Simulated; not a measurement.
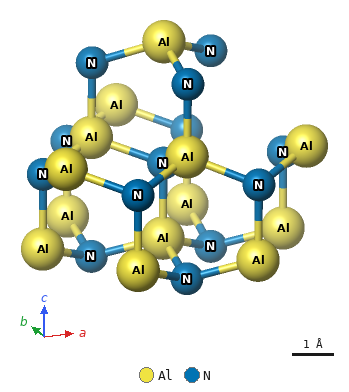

A defect cell of composition Al₄₇N₄₈ (cell charge −1), before the relaxation. The picture is a ball-and-stick view of the atoms within 4.2 Å of the atom that moves most (axes of the cell of the calculation (origin shifted)), seen slightly off an axis.

Level of theory: DFT, PBEsol, PAW, plane waves.

Set-up: plane-wave cutoff 420 eV; k-point mesh 1 × 1 × 1; mesh shifted by (0.25, 0.25, 0.25); collinear spin; atoms relaxed in a fixed cell; force threshold 0.03 eV/Å; at most 80 steps.

```
CELL_PARAMETERS angstrom
9.34145 0.00000 0.00000
0.00000 10.78657 0.00000
0.00000 0.00000 9.96706
ATOMIC_POSITIONS crystal
Al 0.16526 0.08213 0.24885
Al 0.16332 0.08392 0.74661
Al 0.99876 0.33394 0.24703
Al 0.99637 0.33681 0.74921
Al 0.50099 0.08641 0.24578
Al 0.50312 0.08179 0.74804
Al 0.33374 0.33351 0.24711
Al 0.33552 0.33029 0.75104
Al 0.16684 0.58394 0.24734
Al 0.16752 0.58203 0.75083
Al 0.99726 0.83556 0.25058
Al 0.00129 0.83187 0.74797
Al 0.83336 0.08290 0.24747
Al 0.82993 0.08097 0.74708
Al 0.66839 0.33276 0.24540
Al 0.66440 0.33067 0.75269
Al 0.50067 0.58523 0.24981
Al 0.50112 0.58588 0.74956
Al 0.33021 0.83415 0.25072
Al 0.33485 0.83343 0.74761
Al 0.83595 0.58178 0.24966
Al 0.83213 0.58745 0.74715
Al 0.66678 0.83639 0.24766
Al 0.66637 0.83101 0.74885
Al 0.99918 0.16982 0.49695
Al 0.99886 0.16777 0.00037
Al 0.33466 0.16555 0.50259
Al 0.33020 0.16614 0.99757
Al 0.16744 0.41672 0.49545
Al 0.16742 0.41743 0.00337
Al 0.99769 0.66777 0.49768
Al 0.99862 0.66832 0.00195
Al 0.66754 0.16629 0.50190
Al 0.66636 0.16579 0.99797
Al 0.50133 0.41699 0.99572
Al 0.33495 0.66337 0.49614
Al 0.33600 0.66475 0.99769
Al 0.16657 0.91425 0.50004
Al 0.16790 0.91612 0.99781
Al 0.82988 0.41575 0.49863
Al 0.83495 0.41503 0.00025
Al 0.66821 0.66759 0.49606
Al 0.66121 0.66479 0.99620
Al 0.50115 0.91884 0.49998
Al 0.49875 0.91815 0.99882
Al 0.83368 0.91603 0.49718
Al 0.83322 0.91333 0.99948
N 0.00042 0.16660 0.18749
N 0.99995 0.16708 0.69102
N 0.33503 0.16776 0.18926
N 0.33742 0.16628 0.68759
N 0.16663 0.41485 0.19132
N 0.17037 0.41854 0.68629
N 0.99934 0.66718 0.18680
N 0.00134 0.66751 0.68928
N 0.66707 0.16723 0.19010
N 0.66650 0.16511 0.68926
N 0.50110 0.41824 0.18815
N 0.50064 0.41633 0.68998
N 0.33438 0.66462 0.18861
N 0.33178 0.66773 0.68764
N 0.16682 0.91639 0.19218
N 0.16869 0.91582 0.69075
N 0.83376 0.41570 0.19399
N 0.83714 0.41554 0.69124
N 0.66789 0.66647 0.18937
N 0.66565 0.66834 0.68873
N 0.49966 0.91467 0.18912
N 0.49979 0.91702 0.69065
N 0.83699 0.91354 0.19071
N 0.83473 0.91411 0.69091
N 0.16441 0.08082 0.44109
N 0.17054 0.08307 0.93541
N 0.99962 0.33199 0.43861
N 0.99953 0.33534 0.94048
N 0.50191 0.08139 0.43993
N 0.49989 0.08135 0.93810
N 0.33468 0.33152 0.43979
N 0.33607 0.32854 0.93805
N 0.16517 0.58369 0.43943
N 0.16380 0.58490 0.94247
N 0.99738 0.83338 0.44000
N 0.00035 0.83423 0.94029
N 0.83378 0.08478 0.43809
N 0.83053 0.08216 0.93826
N 0.66851 0.33166 0.44078
N 0.67115 0.33286 0.93774
N 0.50040 0.58608 0.43953
N 0.49872 0.58555 0.94252
N 0.33222 0.83204 0.43690
N 0.33340 0.83206 0.94207
N 0.83137 0.58518 0.43630
N 0.82947 0.58342 0.93967
N 0.66530 0.83585 0.44008
N 0.66635 0.83078 0.93883
```

Q: What does the optimiser find from here?

A: Over 4 geometry steps the energy falls by 1.857 eV per cell of the calculation. Largest force component: 2 eV/Å at the start, 0.025 eV/Å at the end. N78 moves most: 0.20 Å along [−3 −1 −1]. Largest moves by element: N 0.20 Å, Al 0.09 Å. The cell stays as it was. Among the contacts that change: Al15–N86 1.947 → 1.848 Å, Al7–N78 1.921 → 1.848 Å, Al27–N78 1.896 → 1.830 Å, Al27–N51 1.844 → 1.906 Å. Bond angles that change, for instance: N58–Al7–N78 108.1° → 115.7°, Al7–N78–Al29 106.5° → 113.3°, N74–Al29–N78 111.1° → 104.3°. Cost: 5 s on 1 × NVIDIA GB200 with 8 threads of Arm Neoverse-V2, peak memory 1.9 GiB.

The end point in the same view:

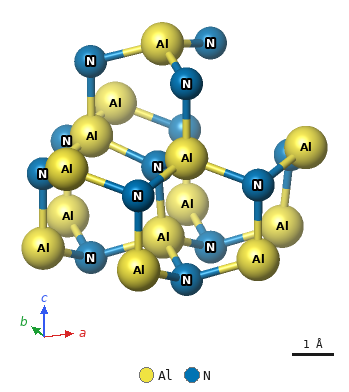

Limits of the set-up: the cell is charged, on a uniform background, and energies carry no finite-size correction.
